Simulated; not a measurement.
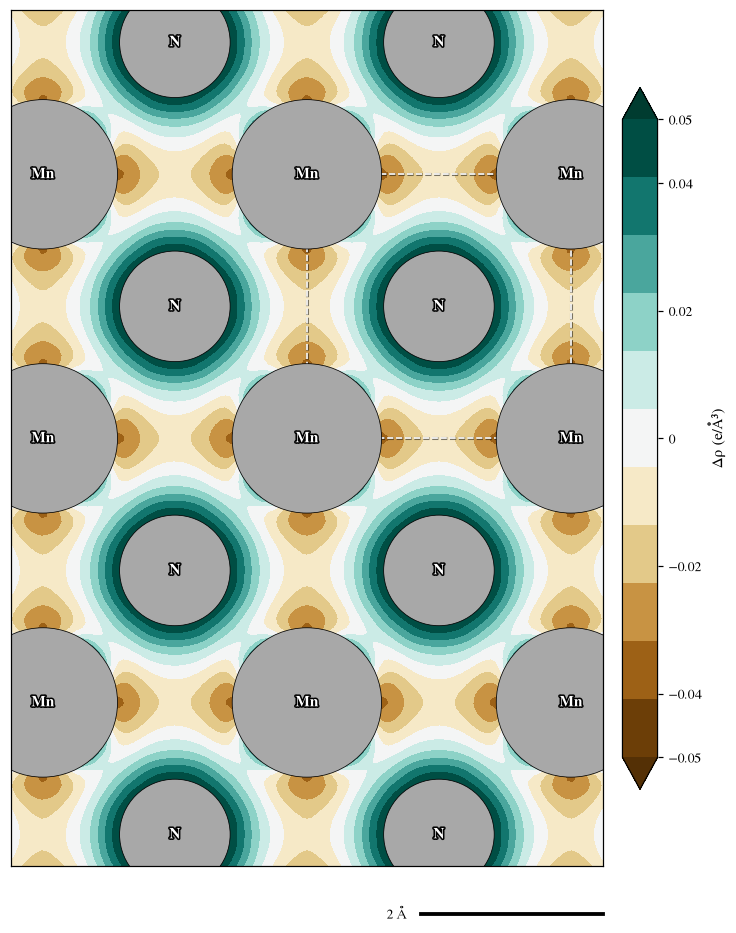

MnN. Difference of the valence pseudo-densities of two functionals at the same geometry, on the (011) plane of the calculation cell: r2SCAN less LDA.

Both computed with an electronic-structure code (plane waves, PAW), on the same k-point mesh. Grey discs cover the atomic cores.

What does the difference map show?

Against LDA, r2SCAN gives less density around Mn (−0.018 e/Å³ on average at 1.0 Å from the nucleus), more density around N (+0.032 e/Å³ on average at 0.8 Å from the nucleus) and a change of +0.005 e/Å³ at the midpoint of Mn–N.

Cost: of two timed runs behind this (inputs of 2 atoms), the shorter took 8 s of wall time and the longer 20 s, on one thread of Arm Neoverse V1. The hosts were shared with other jobs. The program was a development build.
